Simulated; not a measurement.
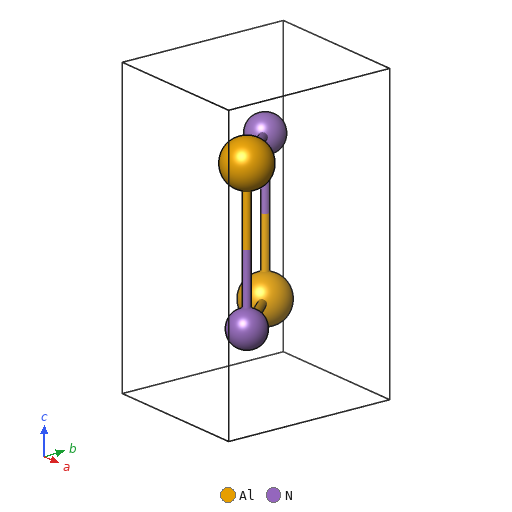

System: AlN, space group P6_3/mmc (No. 194) (cell built by us, not taken from a database). The picture shows the conventional cell.

Starting cell:
```cif
data_structure
_symmetry_space_group_name_H-M 'P 1'
_symmetry_Int_Tables_number 1
_cell_length_a 3.3016
_cell_length_b 3.3016
_cell_length_c 4.1410
_cell_angle_alpha 90.000
_cell_angle_beta 90.000
_cell_angle_gamma 120.000
_cell_volume 39.09
loop_
_atom_site_label
_atom_site_type_symbol
_atom_site_fract_x
_atom_site_fract_y
_atom_site_fract_z
_atom_site_occupancy
Al1 Al 0.33333 0.66667 0.25000 1
Al2 Al 0.66667 0.33333 0.75000 1
N1 N 0.66667 0.33333 0.25000 1
N2 N 0.33333 0.66667 0.75000 1
```

Method: perturbation theory at the zone centre of a relaxed insulator, optical modes (intensities summed over a level), dielectric tensors and Born charges, a negative frequency is imaginary, spin-unpolarised plane waves. Level: PBEsol.

| setting | value |
| --- | --- |
| periodic directions | 3 |
| potentials | PAW |
| wave cutoff | 420 eV |
| k mesh | 9×9×6 |

Predict the infrared spectrum of the zone-centre phonons.

The strongest infrared line is at 670.4 cm⁻¹, followed by 267.2 (76 % of it).

| frequency (cm⁻¹) | degeneracy | infrared ((debye/Å)²/amu) |
| --- | --- | --- |
| 267.2 | 1 | 48.9 |
| 330.3 | 2 | 0 |
| 404.9 | 1 | 0 |
| 666.8 | 1 | 0 |
| 670.4 | 2 | 64.2 |
| 684.7 | 2 | 0 |

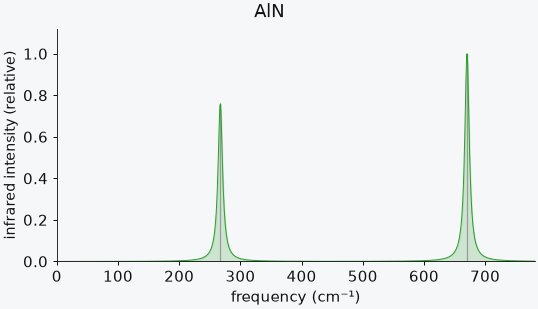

Lines are broadened by Lorentzians of 8.9 cm⁻¹ full width; the spectrum is scaled to its strongest line. These are zero-field (TO) frequencies; inactive modes don't show.

Time and hardware: the PBEsol phonon run behind this took 65 s on 2 threads of Arm Neoverse N1. Launch command: `dft run input.yaml --threads 2 --pin off --max-ram 2211MiB --backend cpu --events-out ev --progress --plain --runs-dir out`. The host was shared, and the program was a development build.
